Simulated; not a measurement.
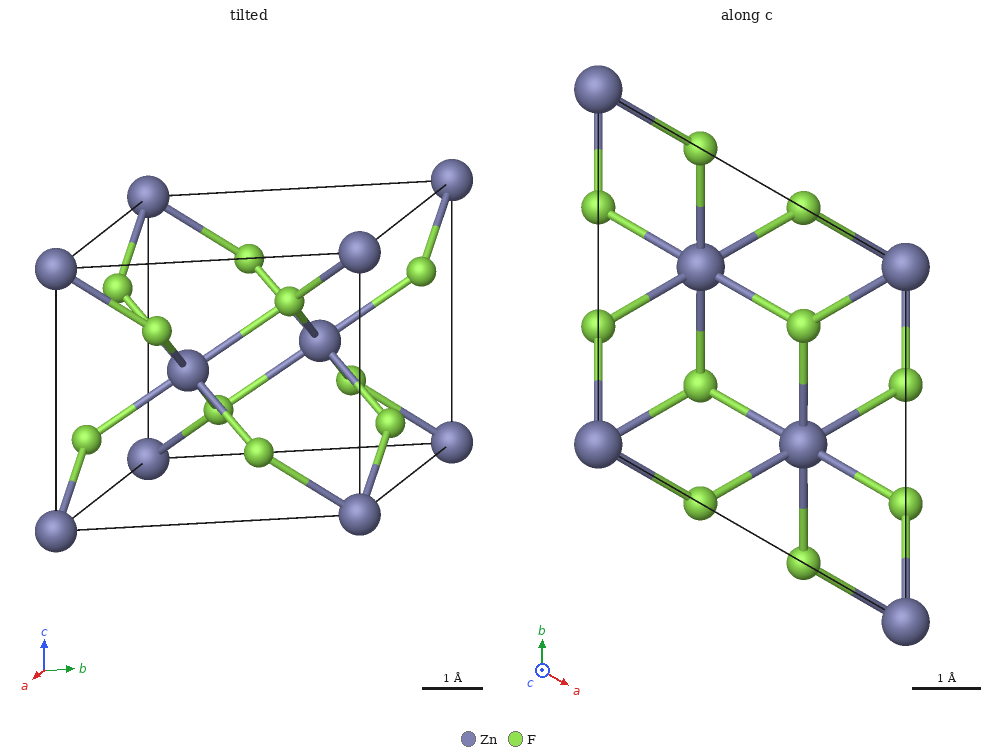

A ball-and-stick rendering, viewed slightly off an axis and along the c axis. One conventional unit cell is framed, with atoms on its boundary repeated. Cell: a = 5.23 Å, b = 5.23 Å, c = 4.54 Å, α = 90.00°, β = 90.00°, γ = 120.00°.

It goes back to a structure type filled with these elements by a generator (whether the compound takes this form wasn't checked). Earlier steps of the study may have refined or changed the cell and positions. It was run through an electronic-structure code as a DFT input.

> What structure is drawn here?

Formula: ZnF2. The symmetry is that of P-31m (No. 162), on a primitive hexagonal lattice. In the cell are 3 Zn, 6 F, which makes 3 formula units. The neighbours of Zn are six F in an octahedral arrangement at about 2.1 Å. F is surrounded by three Zn at about 2.1 Å. The bonds build a three-dimensional framework.

The calculation used an electronic-structure code, DFT r2SCAN, scalar-relativistic, plane waves, PAW, with a kinetic-energy cutoff of 500 eV, a 6×6×6 grid in reciprocal space, Gaussian smearing of 0.02 eV, no spin polarisation.

> What is the electronic character?

An insulator at this level, with a gap of 4.15 eV, indirect.

> State the Bader charges by element.

Zn +1.51 to +1.55 e; F -0.76 e.

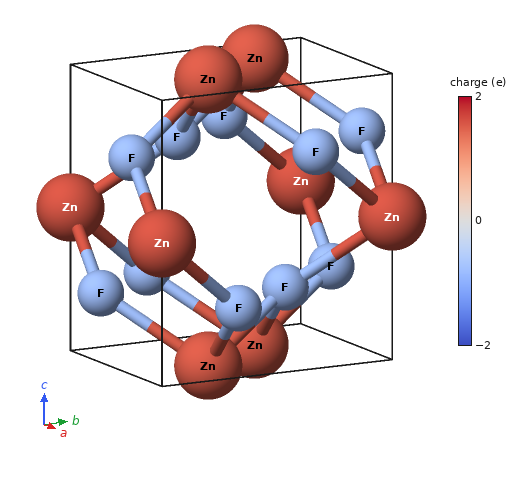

The atoms coloured by those charges. The run's cell of 9 atoms is drawn, so axes and origin can differ from the first picture.

> Is the structure relaxed at this level of theory?

No. The largest force is 0.12 eV/Å, on F. The pressure is -6.1 GPa, so the cell would contract.

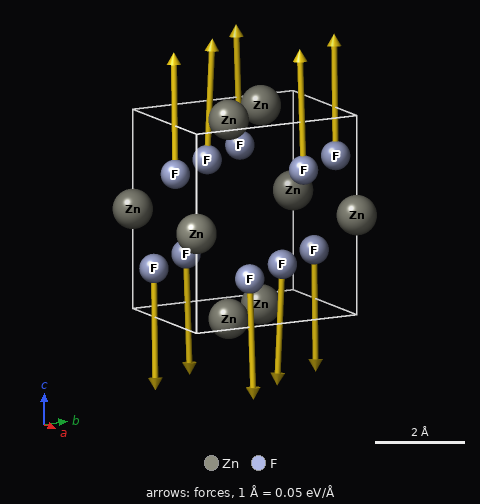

The forces as arrows. The run's cell of 9 atoms is drawn, so axes and origin can differ from the first picture.

Time and hardware: the r2SCAN single point behind this (9 atoms in its input) took 25 s of wall time on 4 threads of Intel Xeon 6975P-C (Granite Rapids), with a peak memory of 1.1 GiB. Command: `dft run input.yaml --threads 4 --pin off --max-ram 8192MiB --backend cpu --events-out ev --progress --plain --runs-dir out`. The host was shared, so the time is rough. The program was a development build.
